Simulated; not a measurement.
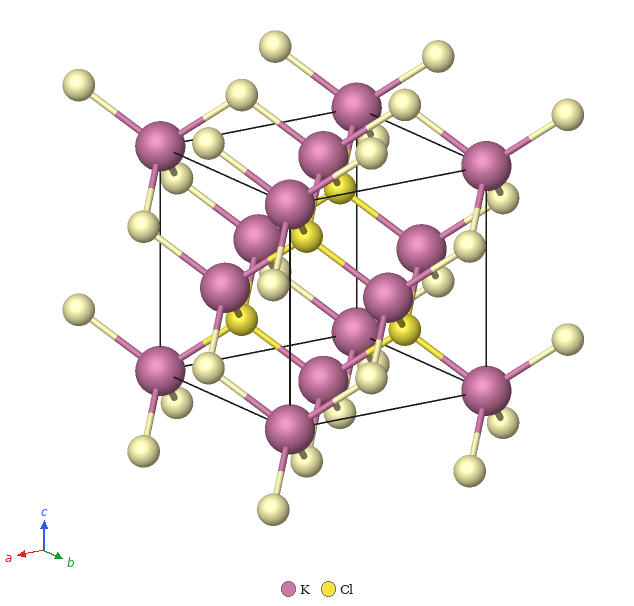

Crystal structure, ball-and-stick style, seen from a general direction. One conventional unit cell is framed, with atoms on its boundary repeated. Every bond is drawn to its end, so some atoms lie outside the box, in fainter colours.

KCl, space group F-43m (No. 216), a = 7.01 Å, b = 7.01 Å, c = 7.01 Å, α = 90.00°, β = 90.00°, γ = 90.00°.

Electronic-structure method: unnamed code, G0W0 on PBE, plane waves, PAW. Parameters: a 420 eV plane-wave basis, k-points about 0.39 Å⁻¹ apart, no spin polarisation.

Does it come out as a metal, or with a gap?

An insulator with a GW gap of 7.89 eV on the k-mesh; by the Kohn–Sham levels that the GW step starts from, with a gap of 4.78 eV, indirect; the smallest direct gap is 4.81 eV.

Starting structure: a structure type filled with these elements by a generator (whether the compound takes this form wasn't checked). Earlier steps of the study may have refined or changed the cell and positions. A calculation with the program used it as input.

Time and hardware: the run behind this (2 atoms in its input) took 11 min on 2 threads of Arm Neoverse V1. Command: `dft run input.yaml --threads 2 --pin off --max-ram 2211MiB --backend cpu --events-out ev --progress --plain --runs-dir out`. The host was shared with other jobs. The program was a development build.
